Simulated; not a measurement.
**Two runs on ZnO**

System: ZnO (2 atoms in the cell).
Method of run A: DFT, r2SCAN, PAW, plane waves.

The structure was built on a prototype by a generator. Text and figures count atoms from 1; the logs count them from 0 in places.

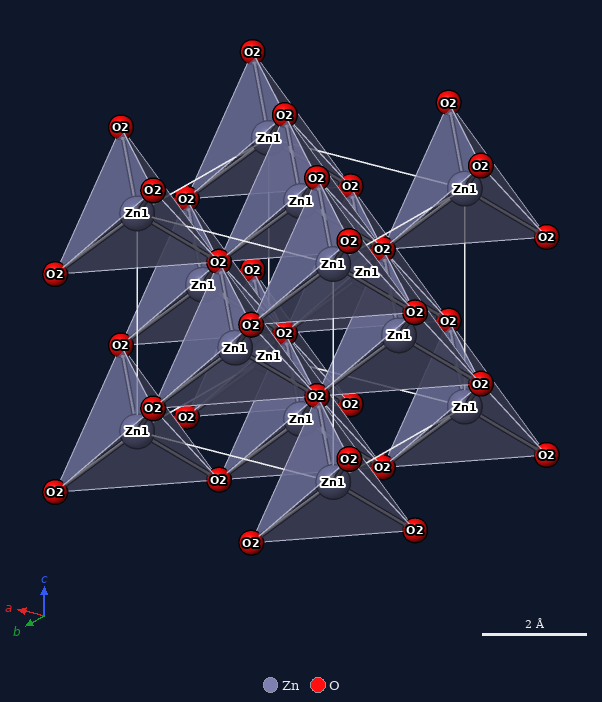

**Figure 1.** The input geometry (polyhedral view of the cell 4 times as large as that of the calculation, set on its symmetry axes, seen at an oblique angle; polyhedra are completed across the faces of the cell; atoms are numbered from 1 in the order of the input).

### The input, run A
```yaml
crystal:
  lattice:
    - [0.000000, 2.274328, 2.274328]
    - [2.274328, 0.000000, 2.274328]
    - [2.274328, 2.274328, 0.000000]
  atoms:
    - { symbol: Zn, position: [0.000000, 0.000000, 0.000000] }
    - { symbol: O, position: [0.250000, 0.250000, 0.250000] }
kpoints:
  mp_grid: { grid: [9, 9, 9] }
  band_path: { path: [VBM, CBM], npoints: 2 }
hamiltonian:
  xc: r2scan
scf:
  occupations: { method: fermi_dirac, width: 0.01 }
output:
  forces: true
  eigenvalues: true
  populations: true
```

Hardware: 7 CPU threads, shared host.

### Output, shortened to warnings, some set-up lines, iterations and results (run A)
```
Basis set: ecut = 500 eV, 609 PW (Γ), exchange–correlation on 96×96×96 points (64 copies of the dense FFT grid, shifted against one another)
Symmetry: 24 space group operations
k-points: 35 of 729 (time reversal used)
Initial density: superposition of atomic densities (neutral atoms: chi_scale 0, normalization atom), corrected by the library's trained network
[...]
SCF iter   1: F=—  HF=-3894.897543 eV  |F-HF|=—  |Δ(HF+E_count)|=         —  Δρ=2.02e-2  dr2=4.71e-2  dr2_τ=5.06e-2  ethr=1.77e-3  ⟨swp⟩=5.3  Hψ=2553  notcnv=0
SCF iter   2: F=—  HF=-3894.910685 eV  |F-HF|=—  |Δ(HF+E_count)|=   1.31e-2  Δρ=4.28e-3  dr2=2.84e-3  dr2_τ=3.85e-4  ethr=2.62e-4  ⟨swp⟩=2.3  Hψ=1175  notcnv=0
SCF iter   3: F=—  HF=-3894.908504 eV  |F-HF|=—  |Δ(HF+E_count)|=   2.18e-3  Δρ=4.00e-3  dr2=1.34e-3  dr2_τ=8.58e-5  ethr=1.58e-5  ⟨swp⟩=2.7  Hψ=915  notcnv=0
SCF iter   4: F=—  HF=-3894.908653 eV  |F-HF|=—  |Δ(HF+E_count)|=   1.49e-4  Δρ=1.65e-3  dr2=5.73e-4  dr2_τ=6.68e-5  ethr=7.46e-6  ⟨swp⟩=2.9  Hψ=906  notcnv=0
SCF iter   5: F=—  HF=-3894.908527 eV  |F-HF|=—  |Δ(HF+E_count)|=   1.26e-4  Δρ=1.21e-4  dr2=3.44e-6  dr2_τ=5.88e-7  ethr=3.19e-6  ⟨swp⟩=2.3  Hψ=789  notcnv=0
SCF iter   6: F=—  HF=-3894.908527 eV  |F-HF|=—  |Δ(HF+E_count)|=   3.20e-7  Δρ=9.22e-5  dr2=1.58e-6  dr2_τ=1.16e-7  ethr=1.91e-8  ⟨swp⟩=2.0  Hψ=768  notcnv=0
SCF iter   7: F=—  HF=-3894.908526 eV  |F-HF|=—  |Δ(HF+E_count)|=   2.21e-7  Δρ=4.56e-5  dr2=3.91e-7  dr2_τ=8.37e-9  ethr=8.79e-9  ⟨swp⟩=1.0  Hψ=455  notcnv=0
SCF iter   8: F=-3894.908526 eV  HF=-3894.908526 eV  |F-HF|=1.61e-8  |Δ(HF+E_count)|=   7.48e-8  Δρ=1.08e-5  dr2=2.22e-8  dr2_τ=4.69e-10  ethr=5.56e-10  ⟨swp⟩=4.5  Hψ=1725  …
SCF 1 converged in 8 iterations: F = -3894.908526 eV  dr2 = 2.22e-8
NSCF: frozen V_eff on 16 k-points
NSCF: frozen V_eff on 16 k-points
NSCF: frozen V_eff on 7 k-points
NSCF: frozen V_eff on 2 k-points
NSCF: frozen V_eff on 2 k-points
NSCF: frozen V_eff on 2 k-points
NSCF: frozen V_eff on 2 k-points
NSCF: frozen V_eff on 2 k-points
NSCF: frozen V_eff on 2 k-points
NSCF: frozen V_eff on 3 k-points
SCF converged after 8 iterations
Free energy (F): -3894.908526 eV
Harris-Foulkes:  -3894.908526 eV  (|F-HF|=1.61e-8)
Internal energy: -3894.908526 eV  (E = F + TS)
E sigma→0 (E₀):  -3894.908526 eV
Fermi energy:    7.595411 eV
--- Per-component energies (eV) ---
  E_band       = 25.373415
  E_kinetic    = 306.433487
  E_local      = -1995.485325  (includes V_loc(G=0)·N_el)
  E_nonlocal   = 671.144126
  E_hartree    = 823.056844
  E_xc         = -196.424098
  E_vxc        = -157.945017  (∫ρ·V_xc dr)
  E_paw        = -2014.351163  (= ΣΔE_a)
  E_vpaw       = -454.464740  (= ΣTr[D̂ρ^β])
  E_aug_tail   = 0.000957  (compensation charges beyond the density's cutoff)
  E_vtau       = 9.579901  (kinetic-family band-sum trace: ∫τ·v_τ [+ j·A + Jᵃ·Aᵃ] dr)
  E_ewald      = -1489.068794
  E_core_change = -0.214560  (= ΣΔE_core)
  E_smearing   = -0.000000  (= −TS)
  E_closure    = -0.000000  (closes the sum)
  Σ components = -3894.908526   (vs F -3894.908526, Δ=0.00e0)
--- Forces (eV/Å), atoms counted from 1 ---
  atom   1  Zn     0.00000000    -0.00000000    -0.00000000
  atom   2  O      0.00000000    -0.00000000     0.00000000
  max |Σ_I F_I| component: 1.99e-16 eV/Å
--- Löwdin populations: 2 sites ---
  site symbol       q [e]
     0     Zn     10.5418
     1      O      7.2893
  spilling = 0.009388 (of n_electrons = 18.000000)
```

For run B the input was changed thus:
```diff
-  xc: r2scan
+  xc: hse06
```

How does run B compare with run A?

The total energies belong to different methods, so their difference says nothing on which is more stable or more accurate. The functional changes from r2SCAN to HSE06. The SCF takes 13 iterations against 8. The default cutoff goes from 500 to 420 eV with the change. The plane waves at Γ go from 609 to 459.

### Output, shortened to warnings, some set-up lines, iterations and results (run B)
```
Basis set: ecut = 420 eV, 459 PW (Γ), exchange–correlation on 48×48×48 points (8 copies of the dense FFT grid, shifted against one another)
Symmetry: 24 space group operations
k-points: 35 of 729 (time reversal used)
Initial density: superposition of atomic densities (neutral atoms: chi_scale 0, normalization atom), corrected by the library's trained network
[...]
SCF iter   1: F=—  HF=-3886.817020 eV  |F-HF|=—  |Δ(HF+E_count)|=         —  Δρ=2.04e-3  dr2=5.39e-4  ethr=1.77e-3  ⟨swp⟩=8.5  Hψ=2228  notcnv=0
SCF iter   2: F=—  HF=-3886.816952 eV  |F-HF|=—  |Δ(HF+E_count)|=   6.76e-5  Δρ=1.44e-3  dr2=2.90e-4  ethr=2.99e-6  ⟨swp⟩=4.4  Hψ=1675  notcnv=0
SCF iter   3: F=-3886.816859 eV  HF=-3886.816831 eV  |F-HF|=2.76e-5  |Δ(HF+E_count)|=   1.21e-4  Δρ=2.81e-4  dr2=6.02e-6  ethr=3.31e-8  ⟨swp⟩=2.1  Hψ=1980  notcnv=0
SCF 1 stopped early in 3 iterations: F = -3886.816859 eV  dr2 = 6.02e-6
SCF iter   1: F=—  HF=-3886.705429 eV  |F-HF|=—  |Δ(HF+E_count)|=         —  Δρ=2.70e-2  dr2=9.42e-2  ethr=3.34e-7  ⟨swp⟩=6.0  Hψ=2344  notcnv=0
[... 6 lines ...]
SCF 2 stopped early in 7 iterations: F = -3886.683223 eV  dr2 = 7.97e-7
SCF iter   1: F=—  HF=-3886.682601 eV  |F-HF|=—  |Δ(HF+E_count)|=         —  Δρ=1.75e-4  dr2=4.91e-6  ethr=1.29e-6  ⟨swp⟩=3.0  Hψ=1021  notcnv=0
SCF iter   2: F=—  HF=-3886.682601 eV  |F-HF|=—  |Δ(HF+E_count)|=   2.24e-7  Δρ=2.41e-5  dr2=1.92e-7  ethr=2.18e-8  ⟨swp⟩=4.0  Hψ=1197  notcnv=0
SCF iter   3: F=-3886.682602 eV  HF=-3886.682602 eV  |F-HF|=4.74e-8  |Δ(HF+E_count)|=   7.95e-7  Δρ=2.17e-5  dr2=6.49e-8  ethr=2.83e-10  ⟨swp⟩=4.0  Hψ=1541  notcnv=0
SCF 3 converged in 3 iterations: F = -3886.682602 eV  dr2 = 6.49e-8
  Residual-converged pass: ⟨swp⟩=2.0  Hψ=755  notcnv=0  max |occ|·‖R‖ = 5.3e-6 eV (tolerance 6.7e-6 eV)  dr2=6.49e-8  dr2_onsite=2.50e-8  max |Δocc| = 0.0e0
hybrid outer 2: dexx = +7.748e-7 eV, tail = 1.93e-7 eV, Δε = 4.79e-3 eV (about 3.86e-4 eV left of the loop's levels)
NSCF: frozen V_eff on 16 k-points
NSCF: frozen V_eff on 16 k-points
NSCF: frozen V_eff on 7 k-points
NSCF: frozen V_eff on 2 k-points
NSCF: frozen V_eff on 2 k-points
NSCF: frozen V_eff on 2 k-points
NSCF: frozen V_eff on 2 k-points
NSCF: frozen V_eff on 2 k-points
NSCF: frozen V_eff on 3 k-points
hybrid SCF converged: 2 outer / 10 inner (+3 warm-up), last move |dexx| = 7.75e-7 eV, tail = 1.93e-7 eV
Stability not checked: this state was not tested for a lower state beside it, because the functional holds exact exchange (a hybrid, or Hartree-Fock), whose exchange loop this test does not read (fock_operator; see scf.lower_state_search)
Free energy (F): -3886.682602 eV
Harris-Foulkes:  -3886.682602 eV  (|F-HF|=4.74e-8)
Internal energy: -3886.682602 eV  (E = F + TS)
E sigma→0 (E₀):  -3886.682602 eV
Fermi energy:    7.321182 eV
--- Per-component energies (eV) ---
  E_band       = -1.956890
  E_kinetic    = 306.829896
  E_local      = -1998.790217  (includes V_loc(G=0)·N_el)
  E_nonlocal   = 670.697003
  E_hartree    = 826.672400
  E_xc         = -167.098349
  E_vxc        = -115.457029  (∫ρ·V_xc dr)
  E_exx        = -61.379709  (= α·E_x^exact, valence–valence)
  E_paw        = -1975.160925  (= ΣΔE_a)
  E_vpaw       = -395.836908  (= ΣTr[D̂ρ^β])
  E_aug_tail   = 0.002087  (compensation charges beyond the density's cutoff)
  E_ewald      = -1489.068794
  E_core_change = 0.614007  (= ΣΔE_core)
  E_smearing   = -0.000000  (= −TS)
  E_closure    = 0.000000  (closes the sum)
  Σ components = -3886.682602   (vs F -3886.682602, Δ=-4.55e-13)
--- Forces (eV/Å), atoms counted from 1 ---
  atom   1  Zn     0.00000000     0.00000000    -0.00000000
  atom   2  O      0.00000000    -0.00000000     0.00000000
  max |Σ_I F_I| component: 1.85e-16 eV/Å
--- Löwdin populations: 2 sites ---
  site symbol       q [e]
     0     Zn     10.5278
     1      O      7.3062
  spilling = 0.009223 (of n_electrons = 18.000000)
```

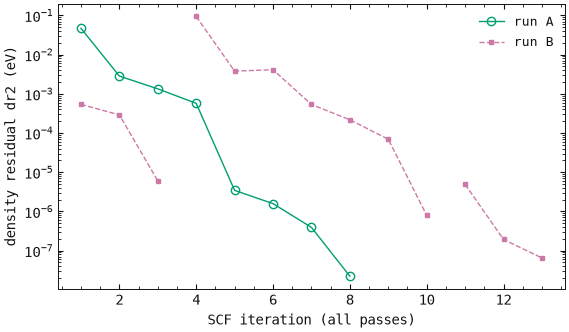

**Figure 2.** Convergence of the two runs: density residual dr2 against the SCF iteration. A break in a curve parts two SCF passes. Run A takes 8 iterations in all, and run B takes 13.

### The two runs side by side

| quantity | run A | run B |
| --- | --- | --- |
| outcome | converged | converged |
| free energy per atom (eV) | −1947.4543 | −1943.3413 |
| largest force (eV/Å) | 0.000 | 0.000 |
| SCF iterations | 8 | 13 |
| irreducible k-points | 35 | 35 |
| plane waves at Γ | 609 | 459 |
| wall time (shared host) | 0.9 s | 1.9 min |
